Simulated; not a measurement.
System WSe₂ (space group P-3m1, No. 164); source of the atomic positions: the input geometry of an electronic-structure calculation (not necessarily at equilibrium); the starting structure was generated, so it need not be a known form of this composition.

Space group P-3m1 (No. 164). a = 3.300 Å, b = 3.300 Å, c = 7.488 Å, α = 90.00°, β = 90.00°, γ = 120.00°

| atom | site | symmetry | x | y | z |
| --- | --- | --- | --- | --- | --- |
| W | 1a | -3m. | 0.0000 | 0.0000 | 0.0000 |
| Se | 2d | 3m. | 0.3333 | 0.6667 | 0.2294 |

Describe how the polyhedra about W are linked (bonds: Se–W below 2.9 Å).

W: WSe6 octahedron, sharing edges with six neighbours.

They form layers of edge-sharing octahedra parallel to (001).

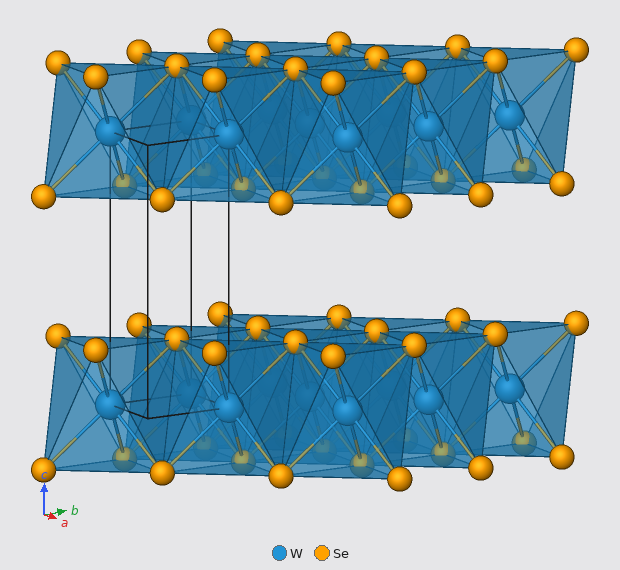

Polyhedra are drawn about W (bonds: Se–W below 2.9 Å); other atoms are plain spheres.

The calculation behind this (3 atoms in its input) took 1.7 min on one thread (processor not recorded). The program was a development build.
